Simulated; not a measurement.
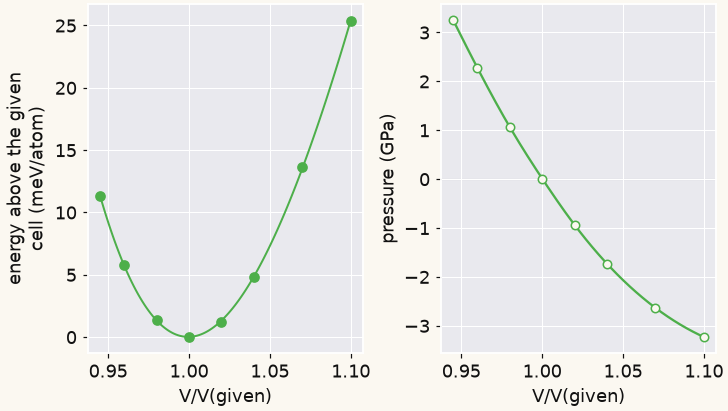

Plotted: energy above the given cell and pressure against V/V(given) for ThN, space group Cmcm (No. 63) (cell built by us, not taken from a database).

Starting cell:
```
CELL_PARAMETERS angstrom
1.73366 -7.06906 0.00000
1.73366 7.06906 0.00000
0.00000 0.00000 3.47060
ATOMIC_POSITIONS crystal
Th 0.85077 0.14923 0.25000
Th 0.14923 0.85077 0.75000
N 0.68338 0.31662 0.25000
N 0.31662 0.68338 0.75000
```

Computed with an electronic-structure code: plane-wave density functional theory, PAW datasets, Gaussian smearing 0.05 eV: equation of state, the given cell scaled in volume with shape and atoms relaxed at each volume (as far as symmetry leaves them free); third-order Birch-Murnaghan fit. Level: PBE, no spin polarisation.

PAW set soft_2; wave cutoff 420 eV; k mesh 10×10×10; symmetry use detected.

V(given) is 21.27 Å³/atom.

**What equilibrium volume and bulk modulus follow from the curve?**

A third-order Birch–Murnaghan fit gives V0 = 21.26 Å³/atom, B0 = 49.3 GPa.

**Read off the course of the pressure.**

It falls from 3.250 GPa at V/V(given) 0.945 to −3.231 GPa at 1.100, and changes sign near 1.000.

Wall time of the runs with 4 atoms in the input, where recorded: PBE single point, 70 s; PBE fixed-volume relaxation (7 runs), 76 s to 2 min each. They ran on 2 threads of Arm Neoverse V1. The times give a sense of scale, and aren't a controlled comparison. The hosts were shared, so the times are rough. The program was a development build.
